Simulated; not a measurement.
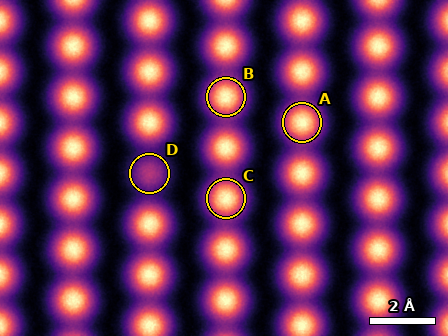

Dark-field STEM-like image of K (Fm-3m, No. 225) along [221]. The image is simulated as a sum over atoms of Z^1.6, blurred by a 0.95 Å probe (no channelling). The display is stretched by a gamma of 0.8; percentages refer to the linear signal. Shot noise was added.

The sample is 1 repeat (20.2 Å) thick. One point defect was put into the perfect crystal, without relaxing the atoms around it. Brightness is counted from the darkest point of the image. Host structure: the geometry relaxed with the program, DFT, r2SCAN, plane waves (500 eV) with PAW, scalar-relativistic; the starting structure was generated, so it need not be a known form of this composition.

### Which ringed column holds the defect, and does it scatter more or less than its equals?

D; it scatters less. The column holds 1 atom (K) through the sample, and one K atom is replaced by Na, so its peak drops to about 40 % of that of its equals.

Run time: the r2SCAN relaxation behind this took 16 s of wall time on one thread of Intel Xeon Platinum 8259CL (Skylake/Cascade Lake). The host was shared, so the time is rough. The program was a development build.
